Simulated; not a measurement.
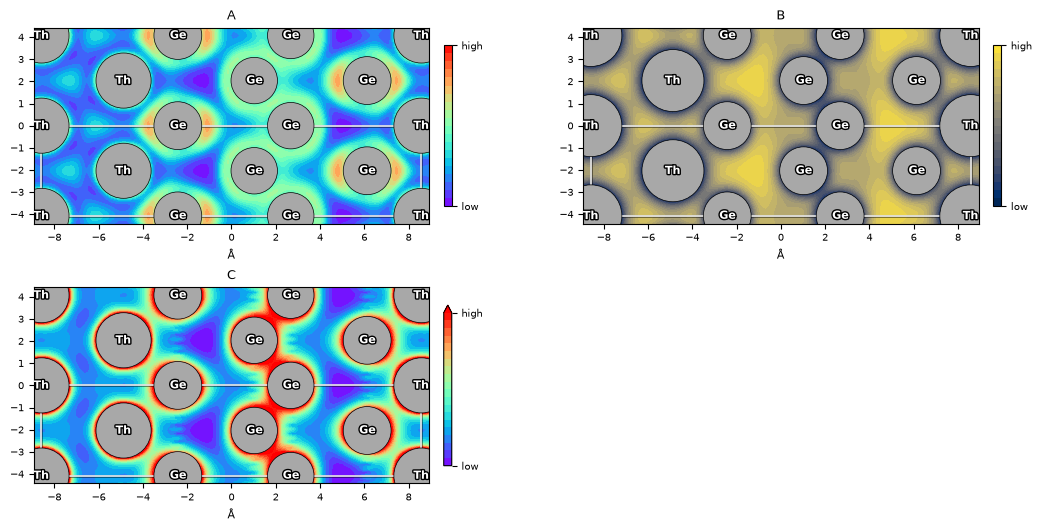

ThGe$_{2}$: 3 fields on the (100) plane of the conventional cell, with unlabelled colour scales. Grey discs cover the atomic cores.

Space group Cmcm; started from the ZrSi2 prototype, which need not be the ambient phase; changed on purpose from its base cell (volume × 1.040); computed pressure about −3 GPa in this cell.

The calculation used an electronic-structure code, DFT PBE, scalar-relativistic, plane waves, PAW.

Which field does each panel show? The fields are: electron localisation function, electrostatic potential energy of an electron and valence pseudo-density.

Answer. Panel A: electron localisation function. Panel B: electrostatic potential energy of an electron (low next to the atoms, rising into the space between them). Panel C: valence pseudo-density. From the grid: Ge–Ge (2.62 Å): ρ is about 0.35 e/Å³ halfway; the ELF reaches about 0.55 near the midpoint. Th–Ge (3.19 Å): ρ is about 0.21 e/Å³ halfway; the ELF peaks at about 0.60 in the valence shell of Ge, 1.2 Å from its nucleus, and drops to about 0.25 between the two atoms.

Run time: the PBE fixed-volume relaxation behind this (6 atoms in its input) took 78 s of wall time on 4 threads of Intel Xeon Platinum 8175M (Skylake/Cascade Lake), with a peak memory of 0.98 GiB. The host was shared, so the time is rough. The program was a development build.
